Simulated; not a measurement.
```xyz
8
Lattice="-2.6898 -4.7342 0.0018 -5.4469 -0.0154 -0.0058 -2.6929 -1.5916 -4.8863" Properties=species:S:1:pos:R:3 pbc="T T T"
Cd   -5.4149   -3.1706   -2.4452
Sn    0.0000    0.0000    0.0000
F    -6.0583   -4.8555   -3.7408
F    -4.7715   -1.4857   -1.1495
F    -6.5307   -1.7576   -3.7455
F    -4.2990   -4.5836   -1.1448
F    -3.6267   -2.9075   -3.7353
F    -7.2030   -3.4338   -1.1550
```

Space group P-1; started from the TiAgF6_2 prototype, which need not be the ambient phase.

Level of theory: DFT PBEsol, scalar-relativistic, plane waves, PAW.

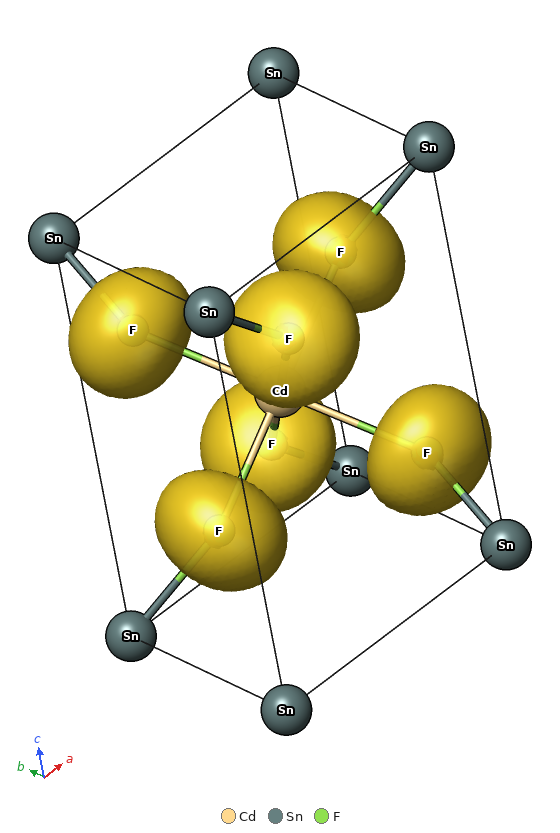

CdSnF6. Isosurface of the electron localisation function at 0.6 (yellow), seen slightly off an axis. Only the valence region is drawn (cores and ρ < 0.01 e/Å³ removed). Sticks mark near contacts.

In a PAW calculation such maps are meaningful between the atoms, not at the nuclei.

Describe the localisation domains.

At this value the surface marks out six regions wrapped around F (the valence shell of each), counted in one cell of 8 atoms. Regions shared between cells count once. Profiles from the grid: Sn–F (1.98 Å): the ELF peaks at about 0.75 in the valence shell of F, 0.6 Å from its nucleus, and is about 0.20 at the midpoint: no localised pair shows between them. Cd–F (2.22 Å): the ELF is about 0.10 at the midpoint; no shared electron pair shows on this line.

Run time: the PBEsol cell relaxation behind this (8 atoms in its input) took 2.6 min on one thread of Arm Neoverse V1, with a peak memory of 0.72 GiB. Command: `dft run input.yaml --threads 1 --pin off --max-ram 2560MiB --backend cpu --events-out ev --progress --plain --runs-dir out`. The host was shared with other jobs. The program was a development build.
